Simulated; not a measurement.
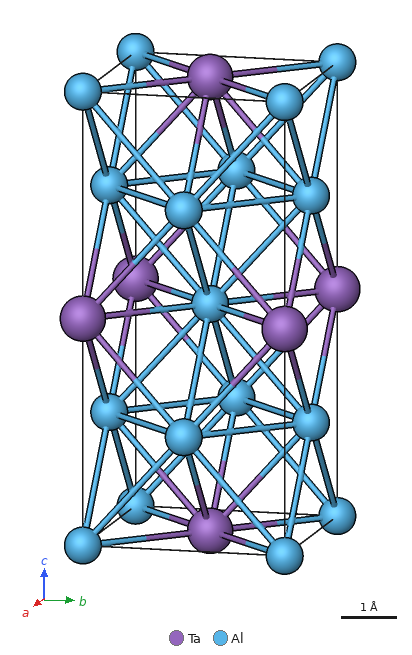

The image is a ball-and-stick drawing of a crystal, viewed slightly off an axis. One conventional unit cell is framed, with atoms on its boundary repeated.

TaAl₃, space group I4/mmm (No. 139), a = 3.859 Å, b = 3.859 Å, c = 8.567 Å, α = 90.00°, β = 90.00°, γ = 90.00°. Origin of the cell: a random cell made by a generator, so it need not be a real form of the compound. Earlier steps of the study, as a rule a relaxation of our own, may have changed the cell and positions, so they can lie some per cent off the listed ones. It went into a calculation with the program.

This one geometry was computed with an electronic-structure code (DFT, plane waves, PAW) at three levels of theory: PBE, PBE with spin-orbit coupling and r2SCAN.

Which level gives the highest pressure at this volume, and what does that say about its equilibrium volume?

Answer. Highest: PBE (0.0 GPa) and PBE with spin-orbit coupling (-0.1 GPa), which points to the largest equilibrium volume. Lowest, with the smallest volume: r2SCAN (-2.6 GPa). Levels within 0.5 GPa of each other can't be told apart.

How does the band gap change with the level of theory?

Answer. All levels give a metal.

Collect the results in a table.

Answer.
| level | cutoff (eV) | k-mesh of the run's cell | gap (eV) | pressure (GPa) |
| --- | --- | --- | --- | --- |
| PBE | 420 | 16×16×16 | metal | 0.0 |
| PBE with spin-orbit coupling | 420 | 16×16×16 | metal | -0.1 |
| r2SCAN | 500 | 16×16×16 | metal | -2.6 |

Gaps are taken on the k-mesh, the band path or extra points of each run.

Wall times with 4 atoms in the input: PBE single point, 77 s; PBE single point with spin-orbit coupling, 87 s; r2SCAN single point, 1.9 min. They ran on one thread of Intel Xeon 6975P-C (Granite Rapids). Launch command: `dft run input.yaml --threads 1 --pin off --max-ram 2560MiB --backend cpu --events-out ev --progress --plain --runs-dir out`. This isn't a like-for-like benchmark. The hosts were shared, so the times are rough. The program was a development build.
